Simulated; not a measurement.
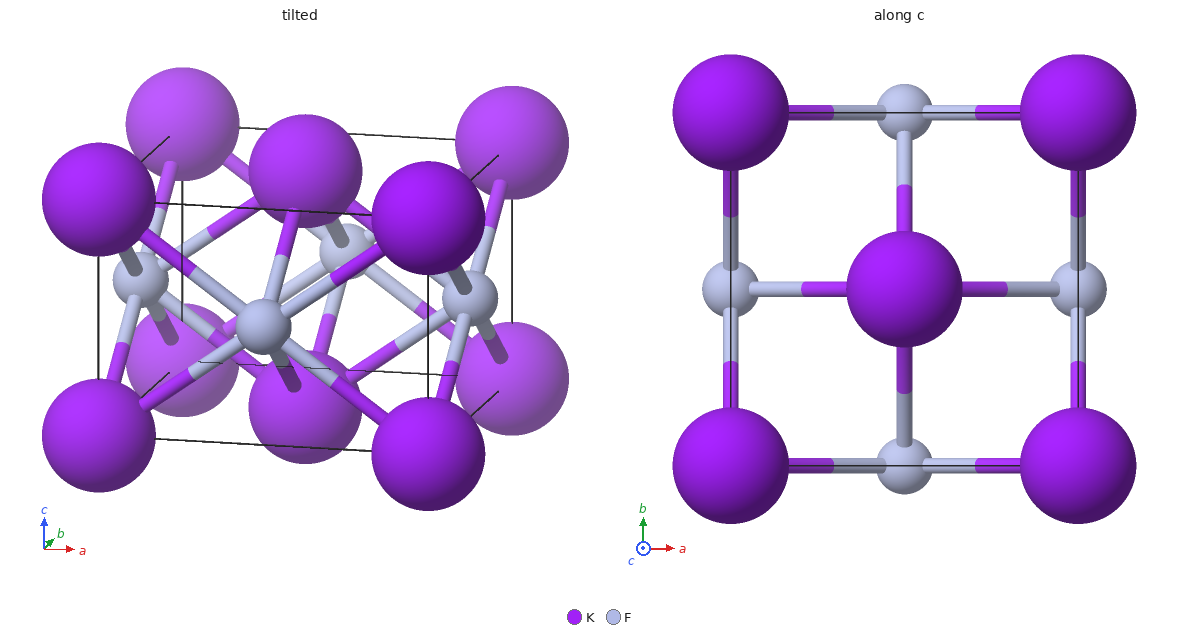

The figure gives a ball-and-stick picture of the atoms, viewed slightly off an axis and along the c axis. The wireframe shows the conventional unit cell.

KF, space group Cmmm (No. 65), a = 4.458 Å, b = 4.533 Å, c = 3.179 Å, α = 90.00°, β = 90.00°, γ = 90.00°. The structure comes from a structure type filled with these elements by a generator (whether the compound takes this form wasn't checked). The cell was then strained or its atoms displaced on purpose. The program was used for an electronic-structure calculation on it.

This one geometry was computed with an electronic-structure code (DFT, plane waves, PAW) at three levels of theory: r2SCAN, HSE06 and PBE. It was relaxed with r2SCAN and then strained.

Which level gives the highest pressure at this volume, and what does that say about its equilibrium volume?

Highest: PBE (3.0 GPa), which points to the largest equilibrium volume. Lowest, with the smallest volume: r2SCAN (0.0 GPa). Levels within 0.5 GPa of each other can't be told apart.

How does the band gap change with the level of theory?

PBE: a gap of 6.82 eV, indirect; r2SCAN: a gap of 7.72 eV, indirect; HSE06: a gap of 8.92 eV, indirect.

Collect the results in a table.

| level | cutoff (eV) | k-mesh of the run's cell | gap (eV) | pressure (GPa) |
| --- | --- | --- | --- | --- |
| r2SCAN | 500 | 8×8×8 | 7.72 | 0.0 |
| HSE06 | 420 | 6×6×6 | 8.92 | 1.6 |
| PBE | 420 | 8×8×8 | 6.82 | 3.0 |

Gaps are taken on the k-mesh, the band path or extra points of each run.

Wall time of the runs with 2 atoms in the input: PBE single point, 0.72 s; r2SCAN single point, 1.6 s; HSE06 single point, 13 s. They ran on 4 threads (processor not recorded). This isn't a like-for-like benchmark. The program was a development build.
